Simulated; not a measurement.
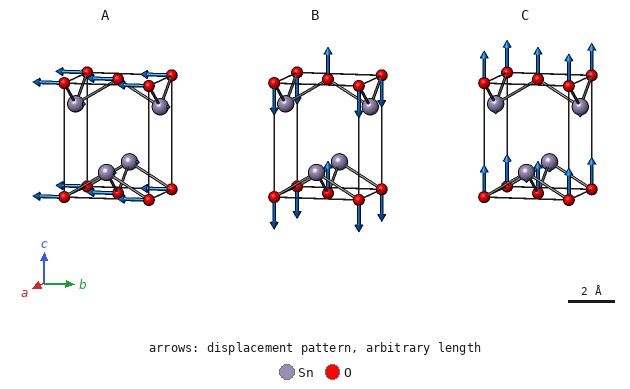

Modes of solid SnO (a generated structure), space group Pmmn (No. 59), at the zone centre. The blue arrows are the displacements of the atoms (eigenvector over the root of the mass), of arbitrary overall length and sign. Style: ball-and-stick. Shown: the cell of the calculation, slightly off an axis.

These are results of DFT PBE, scalar-relativistic, plane waves, PAW, not measurements.

Frequencies are those without the non-analytic (LO–TO) term.

Give the symmetry species and the selection rules of each.

Answer. A is B₂u, infrared-active by symmetry (239 cm⁻¹). B is A_g, Raman-active by symmetry (327 cm⁻¹). C is B₁u, infrared-active by symmetry (370 cm⁻¹). The crystal has a centre of inversion, so no mode is both.

The PBE phonon run behind this needed 17 min of wall time on one thread of Intel Xeon 6975P-C (Granite Rapids), with a peak memory of 1.9 GiB. The host was shared, so the time is rough. The program was a development build.
